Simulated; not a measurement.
Run report: Si, nudged elastic band (part 2 of 2)

Continued. System: Si (defect cell, 17 atoms in the cell). Method: DFT PBE, scalar-relativistic, plane waves, PAW, no spin polarisation; cutoff 420 eV, 2×2×2 k-mesh, Fermi–Dirac smearing of 0.05 eV. One setting was made poor on purpose. It belongs to a series of runs on one base structure; here: band between the two ends.

Geometry of the input (Å; fractional positions):
```
0.0000  5.4300  5.4300
5.4300  0.0000  5.4300
5.4300  5.4300  0.0000
Si 0.0037  -0.0033  0.0029
Si 0.1248  0.1263  0.1244
Si 0.0037  -0.0033  0.4967
Si 0.1327  0.1222  0.6225
Si 0.0001  0.5000  -0.0001
Si 0.1249  0.6244  0.1245
Si 0.0037  0.5026  0.4969
Si 0.1249  0.6244  0.6262
Si 0.4972  -0.0032  0.0030
Si 0.6233  0.1226  0.1315
Si 0.5011  -0.0010  0.4999
Si 0.6233  0.1225  0.6227
Si 0.4971  0.5028  0.0032
Si 0.6264  0.6245  0.1246
Si 0.4971  0.5028  0.4968
Si 0.6235  0.6305  0.6230
Si 0.7510  0.2491  0.7499
```

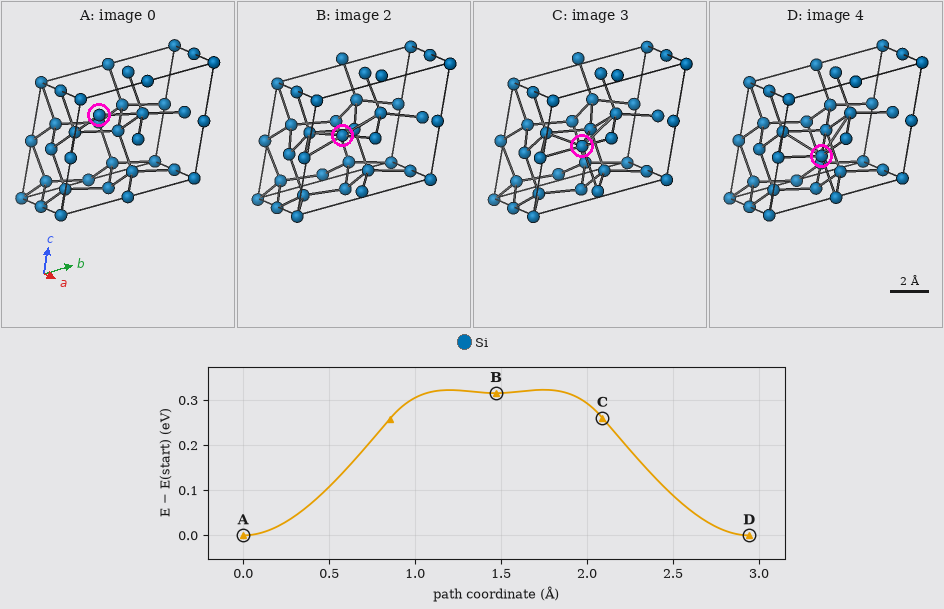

Fig. 1: Images of the last band (counted from 0; ball-and-stick, reduced simulation cell, seen slightly off an axis), with the moving atom and its periodic copies ringed, above the energy along the path; the line is a cubic interpolation that uses the forces. The highest image is number 2, 0.316 eV above the start and 0.316 eV above the end (the climbing image); start and end have the same energy. The path is 2.94 Å long, and Si17 moves most (2.35 Å). The band converged in 25 iterations.

```
Free energy (F): -10804.239488 eV
Harris-Foulkes:  -10804.239488 eV  (|F-HF|=8.39e-9)
Internal energy: -10804.211853 eV  (E = F + TS)
E sigma→0 (E₀):  -10804.225671 eV
Entropy (-TS):   -0.027634 eV (-1.626 meV/atom)
Fermi energy:    7.148800 eV
--- Per-component energies (eV) ---
  E_band       = 115.410827
  E_kinetic    = 699.723643
  E_local      = -442.062313  (includes V_loc(G=0)·N_el)
  E_nonlocal   = 442.519299
  E_hartree    = 129.508330
  E_xc         = -943.632477
  E_vxc        = -801.877598  (∫ρ·V_xc dr)
  E_paw        = -8717.175917  (= ΣΔE_a)
  E_vpaw       = -41.908494  (= ΣTr[D̂ρ^β])
  E_aug_tail   = 0.000101  (compensation charges beyond the density's cutoff)
  E_ewald      = -1973.092519
  E_smearing   = -0.027634  (= −TS)
  E_closure    = 0.000000  (closes the sum)
  Σ components = -10804.239488   (vs F -10804.239488, Δ=0.00e0)
--- Forces (eV/Å), atoms counted from 1 ---
[...]
  atom   1  Si     0.00240838     0.01074159    -0.00255270
  atom   2  Si    -0.01107309    -0.00246295     0.00265561
  atom   3  Si     0.00212178    -0.00029673    -0.00039844
  atom   4  Si     0.00013334    -0.00214251     0.00048350
  atom   5  Si     0.01712962     0.01784886    -0.01754294
  atom   6  Si    -0.00255111    -0.00227087     0.01120096
  atom   7  Si     0.00020460    -0.00077791    -0.00306015
  atom   8  Si     0.02799898     0.02664174    -0.02737706
  atom   9  Si     0.00213044     0.00241989    -0.01090076
  atom  10  Si    -0.01758777    -0.01700226     0.01749586
  atom  11  Si    -0.02667960    -0.02787689     0.02707312
  atom  12  Si     0.00095424    -0.00022847     0.00378021
  atom  13  Si     0.01097930     0.00212800    -0.00198747
  atom  14  Si    -0.00214897    -0.01144405     0.00205775
  atom  15  Si    -0.00066414     0.00484262     0.00094957
  atom  16  Si    -0.00512271     0.00041824    -0.00098351
  atom  17  Si     0.00176793    -0.00053715    -0.00089457
  max |Σ_I F_I| component: 1.20e-6 eV/Å
--- Band table (eV; the first three rows and the last of 8) ---
  k-point 0: bands = ["-5.7982", "-3.4861", "-3.2098", "-3.2097", "-2.9790", "-2.1187", "-1.3457", "-1.3456", "-1.3222", "-1.2011", "-1.2011", "-0.8830", "-0.3730", "-0.2459", "-0.2459", "3.1110", "3.1547", "3.1548", "3.8574", "3.8574", "4.0059", "4.9137", "4.9138", "5.1486", "5.2485", "5.3922", "5.3923", "5.4538", "5.4538", "5.7110", "5.7272", "6.5075", "6.5075", "6.6802", "7.1773", "7.1775", "7.4509", "7.4509", "8.0187", "8.0751", "8.0751", "8.0950", "8.3348", "8.3348", "9.2109", "9.2403", "9.6649", "9.6649", "9.7380", "9.7445", "9.7445"]
  k-point 1: bands = ["-5.4026", "-4.4516", "-2.9835", "-2.9835", "-2.9486", "-2.5952", "-2.5320", "-2.5320", "-1.1349", "0.0368", "0.1846", "0.1847", "0.3266", "0.3267", "2.3571", "2.4347", "2.7946", "2.9666", "2.9840", "2.9840", "3.0928", "3.0928", "3.5195", "3.5196", "4.4369", "4.4369", "4.6148", "4.7197", "5.7490", "5.7491", "5.7544", "5.9158", "5.9158", "7.1906", "7.6524", "7.6526", "8.3886", "8.3887", "8.4401", "8.6339", "8.7988", "8.7988", "9.0356", "10.2434", "10.2434", "10.6984", "11.0203", "11.0204", "11.2541", "11.2542", "11.5812"]
  k-point 2: bands = ["-5.3226", "-4.5808", "-3.2108", "-3.0148", "-2.7592", "-2.6114", "-2.5616", "-2.4985", "-0.3540", "-0.2570", "0.1389", "0.2194", "0.3205", "0.3890", "1.4792", "2.4211", "2.4431", "2.7580", "2.7847", "3.1398", "3.1659", "3.1991", "4.1205", "4.1688", "4.3047", "4.3995", "4.5074", "4.5542", "5.6946", "5.7679", "5.8056", "5.8220", "6.3287", "6.8616", "7.4642", "7.8207", "8.1392", "8.3029", "8.5432", "8.5970", "9.6868", "9.6904", "9.8445", "9.9006", "9.9295", "10.5591", "10.7324", "10.7835", "10.8089", "11.2231", "11.3942"]
  k-point 7: bands = ["-5.3227", "-4.5808", "-3.2108", "-3.0148", "-2.7592", "-2.6114", "-2.5616", "-2.4985", "-0.3540", "-0.2570", "0.1390", "0.2195", "0.3205", "0.3890", "1.4793", "2.4212", "2.4431", "2.7580", "2.7846", "3.1398", "3.1658", "3.1991", "4.1205", "4.1688", "4.3047", "4.3995", "4.5075", "4.5543", "5.6946", "5.7679", "5.8057", "5.8219", "6.3287", "6.8615", "7.4642", "7.8207", "8.1393", "8.3030", "8.5432", "8.5970", "9.6868", "9.6905", "9.8445", "9.9005", "9.9295", "10.5590", "10.7324", "10.7836", "10.8090", "11.2231", "11.3942"]
this run last wrote the band of iteration 25 to [file]
--- NEB band (5 images, 25 band iterations, 389 SCF iterations) ---
  forward barrier  = 0.315692 eV
  backward barrier = 0.315708 eV
  lagrangian_above_aufbau_ev (what the smearing adds, to first order; not taken off the barriers): saddle image -0.023373 eV, end points -0.027053 and -0.027062 eV
  climbing image's point = of an order that was not read
  energies are F+E_penalty+E_count in eV, relative to image 0
  image     s (Å)  Δ vs image 0  max|band force component| (eV/Å)
      0    0.0000      0.000000                                 —
      1    0.8548      0.259430                          3.480e-2
  *   2    1.4714      0.315692                          2.818e-2
      3    2.0894      0.260830                          3.444e-2
      4    2.9427     -0.000017                                 —
  climbing-image geometry (image 2):
  cell:  # Å, volume = 320.2060 Å³
    - [0.0, 5.43, 5.43]
    - [5.43, 0.0, 5.43]
    - [5.43, 5.43, 0.0]
  atoms:
    - { symbol: Si, position: [0.011297905335802421, -0.001765528380831046, -0.007988131776525357] }
    - { symbol: Si, position: [0.12676943894471404, 0.11380942820786158, 0.1330666882635459] }
    - { symbol: Si, position: [0.00988926683709832, -0.02409889998073652, 0.5047719929019342] }
    - { symbol: Si, position: [0.14925914497623882, 0.1150953423212755, 0.6202946686133551] }
    - { symbol: Si, position: [-0.015993792497214582, 0.48335456450595915, 0.049069356746663406] }
    - { symbol: Si, position: [0.12676791776723537, 0.6261329327558416, 0.13307082664322856] }
    - { symbol: Si, position: [0.009889319494996274, 0.5092045045761286, 0.5047751967064269] }
    - { symbol: Si, position: [0.10944121670711765, 0.6087564762267073, 0.6728053340498563] }
    - { symbol: Si, position: [0.4988714199543396, -0.0017672792477993193, -0.007983775611503208] }
    - { symbol: Si, position: [0.641779925384611, 0.1411277296281574, 0.07572557152129628] }
    - { symbol: Si, position: [0.5163577549749744, 0.015680582266634047, 0.4520429573033268] }
    - { symbol: Si, position: [0.6157801701855417, 0.11508198494205824, 0.6203008451166707] }
    - { symbol: Si, position: [0.4988706457780985, 0.5106362356519847, -0.007959425820984078] }
    - { symbol: Si, position: [0.6144713180397678, 0.6261296995092123, 0.13304997051528467] }
    - { symbol: Si, position: [0.4765552290994032, 0.5092302495723591, 0.5047516431774495] }
    - { symbol: Si, position: [0.6157511011444354, 0.6486136152287398, 0.6203273687850742] }
    - { symbol: Si, position: [0.8127634478728398, 0.312118842216449, 0.562776267864901] }
```

The last band as extended XYZ (Å, eV, eV/Å)
```
17
Lattice="0.0000 5.4300 5.4300 5.4300 0.0000 5.4300 5.4300 5.4300 0.0000" Properties=species:S:1:pos:R:3:forces:R:3 image=0 energy=-10804.55518
Si   -0.0022    0.0356    0.0020    0.0007  -0.0134  -0.0026
Si    1.3615    1.3535    1.3638    0.0144  -0.0145   0.0146
Si    2.6793    2.7171    0.0019    0.0135  -0.0008  -0.0025
Si    4.0440    4.1009    1.3843    0.0058  -0.0058  -0.0059
Si    2.7148    0.0002    2.7156   -0.0013   0.0012   0.0004
Si    4.0666    1.3542    4.0684   -0.0134  -0.0158  -0.0164
Si    5.4268    2.7182    2.7491    0.0012  -0.0013  -0.0135
Si    6.7908    4.0785    4.0683    0.0157   0.0135  -0.0164
Si   -0.0010    2.7158    2.6824   -0.0016   0.0016   0.0144
Si    1.3794    4.0983    4.0498    0.0031   0.0037  -0.0023
Si    2.7093    5.4355    2.7155   -0.0036   0.0034   0.0007
Si    4.0465    6.7654    4.0497   -0.0033  -0.0026  -0.0019
Si    2.7478    2.7169    5.4297   -0.0221   0.0009   0.0005
Si    4.0674    4.0776    6.7923   -0.0154   0.0156   0.0180
Si    5.4280    5.3972    5.4296   -0.0010   0.0216   0.0005
Si    6.8066    6.7683    6.8090    0.0113  -0.0113   0.0114
Si    5.4246    8.1502    5.4303   -0.0041   0.0039   0.0011
17
Lattice="0.0000 5.4300 5.4300 5.4300 0.0000 5.4300 5.4300 5.4300 0.0000" Properties=species:S:1:pos:R:3:forces:R:3 image=1 energy=-10804.29575
Si   -0.0458    0.0477    0.0443   -0.0040   0.0005   0.0040
Si    1.3630    1.4155    1.3020   -0.0324  -0.0197   0.0197
Si    2.6568    2.7872   -0.0694   -0.0041  -0.0253   0.0250
Si    3.9883    4.1825    1.4400   -0.0104  -0.0443   0.0108
Si    2.8383    0.1276    2.5902   -0.0574  -0.0572   0.0572
Si    4.1265    1.4155    4.0656   -0.0195  -0.0196   0.0321
Si    5.4978    2.7870    2.7717   -0.0248  -0.0251   0.0042
Si    6.9134    4.2029    3.9451   -0.0338  -0.0338   0.0338
Si   -0.0460    2.6730    2.6698   -0.0042  -0.0040  -0.0003
Si    1.1683    3.8872    4.2602    0.0032   0.0033  -0.0030
Si    2.5294    5.2481    2.8994   -0.0074  -0.0073   0.0072
Si    3.9880    6.7076    3.9651   -0.0101  -0.0107   0.0442
Si    2.7587    2.6731    5.4745    0.0005  -0.0042   0.0043
Si    4.1262    4.0820    6.7323   -0.0192  -0.0318   0.0193
Si    5.4976    5.3760    5.3610   -0.0246  -0.0043   0.0246
Si    6.8937    6.7074    6.8705   -0.0444  -0.0104   0.0101
Si    5.1036    7.8220    5.7553    0.2925   0.2937  -0.2931
17
Lattice="0.0000 5.4300 5.4300 5.4300 0.0000 5.4300 5.4300 5.4300 0.0000" Properties=species:S:1:pos:R:3:forces:R:3 image=2 energy=-10804.23949
Si   -0.0530    0.0180    0.0518    0.0024   0.0107  -0.0026
Si    1.3405    1.4109    1.3063   -0.0111  -0.0025   0.0027
Si    2.6101    2.7946   -0.0772    0.0021  -0.0003  -0.0004
Si    3.9932    4.1787    1.4354    0.0001  -0.0021   0.0005
Si    2.8911    0.1796    2.5378    0.0171   0.0178  -0.0175
Si    4.1225    1.4109    4.0883   -0.0026  -0.0023   0.0112
Si    5.5059    2.7946    2.8187    0.0002  -0.0008  -0.0031
Si    6.9589    4.2476    3.8998    0.0280   0.0266  -0.0274
Si   -0.0529    2.6655    2.6993    0.0021   0.0024  -0.0109
Si    1.1775    3.8961    4.2512   -0.0176  -0.0170   0.0175
Si    2.5397    5.2584    2.8890   -0.0267  -0.0279   0.0271
Si    3.9931    6.7119    3.9686    0.0010  -0.0002   0.0038
Si    2.7295    2.6656    5.4816    0.0110   0.0021  -0.0020
Si    4.1223    4.0590    6.7365   -0.0021  -0.0114   0.0021
Si    5.5059    5.3285    5.3528   -0.0007   0.0048   0.0009
Si    6.8903    6.7119    6.8655   -0.0051   0.0004  -0.0010
Si    4.7507    7.4692    6.1081    0.0018  -0.0005  -0.0009
17
Lattice="0.0000 5.4300 5.4300 5.4300 0.0000 5.4300 5.4300 5.4300 0.0000" Properties=species:S:1:pos:R:3:forces:R:3 image=3 energy=-10804.29435
Si   -0.0570   -0.0056    0.0561    0.0192   0.0316  -0.0193
Si    1.3107    1.4032    1.3138   -0.0013   0.0041  -0.0041
Si    2.6054    2.7992   -0.0818    0.0431   0.0106  -0.0110
Si    4.0013    4.1306    1.4275    0.0249   0.0035  -0.0245
Si    2.9015    0.1893    2.5277   -0.0017  -0.0014   0.0014
Si    4.1154    1.4034    4.1183    0.0041   0.0043   0.0011
Si    5.5109    2.7993    2.8234    0.0109   0.0104  -0.0430
Si    6.9704    4.2581    3.8886    0.0087   0.0086  -0.0085
Si   -0.0569    2.6611    2.7226    0.0190   0.0190  -0.0313
Si    1.2308    3.9490    4.1981    0.0571   0.0572  -0.0571
Si    2.5855    5.3040    2.8433    0.0336   0.0335  -0.0335
Si    4.0015    6.7197    4.0165    0.0247   0.0242  -0.0036
Si    2.7066    2.6613    5.4857    0.0311   0.0187  -0.0188
Si    4.1155    4.0287    6.7436    0.0043  -0.0012  -0.0045
Si    5.5112    5.3234    5.3477    0.0104   0.0432  -0.0103
Si    6.8426    6.7199    6.8572    0.0034   0.0242  -0.0243
Si    4.3978    7.1154    6.4612   -0.2915  -0.2906   0.2913
17
Lattice="0.0000 5.4300 5.4300 5.4300 0.0000 5.4300 5.4300 5.4300 0.0000" Properties=species:S:1:pos:R:3:forces:R:3 image=4 energy=-10804.55520
Si    0.0052   -0.0048   -0.0056    0.0136  -0.0133  -0.0135
Si    1.3234    1.3591    1.3558    0.0136  -0.0016   0.0033
Si    2.6885    2.7425   -0.0261    0.0029  -0.0015   0.0032
Si    4.0718    4.1073    1.3568    0.0008  -0.0121   0.0014
Si    2.6920   -0.0213    2.7374   -0.0081  -0.0061   0.0071
Si    4.0735    1.3585    4.1061   -0.0024  -0.0003  -0.0151
Si    5.4542    2.7412    2.7396    0.0001   0.0028   0.0004
Si    6.7852    4.0787    4.0724   -0.0013   0.0033  -0.0004
Si    0.0043    2.7199    2.7194    0.0148   0.0133   0.0147
Si    1.3578    4.0716    4.0724   -0.0008   0.0022  -0.0001
Si    2.7097    5.4255    2.7200   -0.0136  -0.0137   0.0139
Si    4.0703    6.7897    4.0386    0.0035  -0.0025   0.0152
Si    2.7107    2.7195    5.4257   -0.0149   0.0138  -0.0153
Si    4.0719    4.0391    6.7879    0.0003   0.0219  -0.0008
Si    5.4507    5.4100    5.4086    0.0103  -0.0097  -0.0113
Si    6.8210    6.7891    6.7889   -0.0172  -0.0011  -0.0026
Si    4.0704    6.7933    6.7874   -0.0016   0.0045  -0.0002
```

Key numbers

| quantity | value |
| --- | --- |
| outcome | converged |
| highest image above the start | 0.316 eV |
| highest image above the end | 0.316 eV |
| electrons treated | 68 |
| wall time | 7.3 min |
| peak memory | 0.69 GiB |

A deliberately poor setting: soft spring. The k-point mesh may be coarse for a cell of this size, so the results may not be converged. Whether the highest image is a saddle point, and of what order, was not checked.

Hardware: one thread of Arm Neoverse V1. The host was shared with other jobs. The program was a development build.
